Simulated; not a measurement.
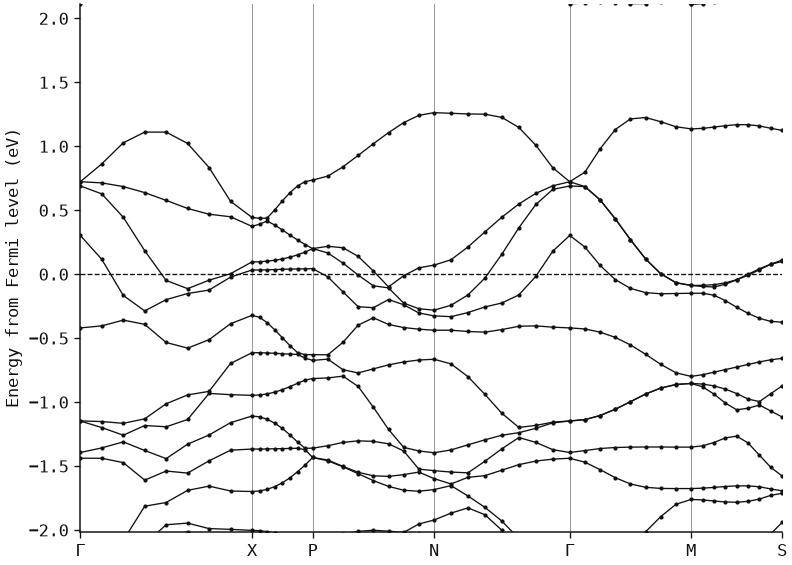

What does this figure show?

Band structure of CoCu$_{2}$GeSe$_{4}$, space group I-42m, 8 atoms in the cell. DFT with PBE, PAW plane waves, no spin polarisation, 7×7×6 k mesh, 420 eV cutoff, Fermi-Dirac smearing of 0.1 eV. Energies are counted from the Fermi level. The path runs straight from each named point to the next.

A metal: bands cross the Fermi level along this path. At M the nearest levels lie 0.09 eV below and 1.14 eV above the Fermi level.

The run has no spin polarisation, so a magnetic state may lie lower. The structure was built from a prototype or by substitution, so it need not be a known phase. The atoms aren't at rest in this cell (largest force 1.1 eV/Å), so the relaxed material can differ.

The run behind this (8 atoms in its input) needed 5.9 min of wall time on one thread (processor not recorded). The program was a development build.
